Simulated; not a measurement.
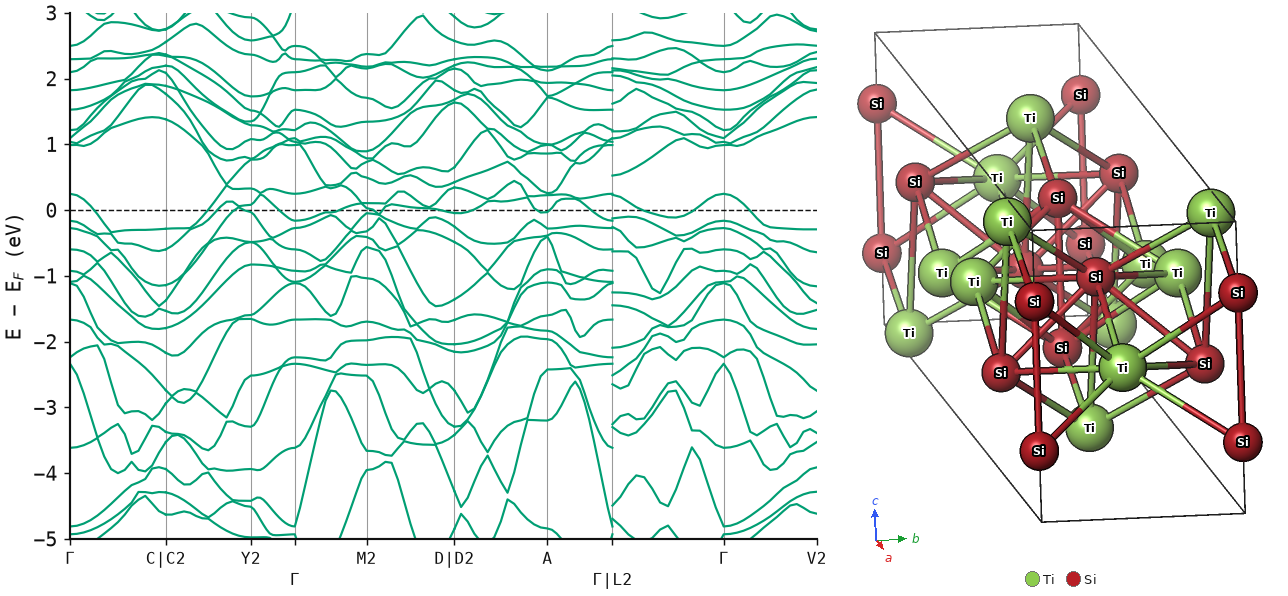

Band structure of TiSi, space group C2/m (No. 12), 8 atoms in the cell, beside the structure. DFT PBE, scalar-relativistic, plane waves, PAW, no spin polarisation, 12×12×8 k mesh, 420 eV cutoff, Gaussian smearing of 0.1 eV. Energies are counted from the Fermi level.

A metal: bands cross the Fermi level along this path. The last band that the electron count would fill rises to 0.24 eV above the Fermi level between Y2 and Γ, leaving holes there, and the next band dips to 0.34 eV below it between Γ and C, holding electrons: an overlap of 0.57 eV. At V2 the nearest levels lie 0.29 eV below and 1.42 eV above the Fermi level.

The structure is an invented one, so it need not be a known or stable phase.

Run time: the PBE single point behind this (8 atoms in its input) took 12 min of wall time on one thread of AMD EPYC (Zen 3), with a peak memory of 2.4 GiB. The host was shared, and the program was a development build.
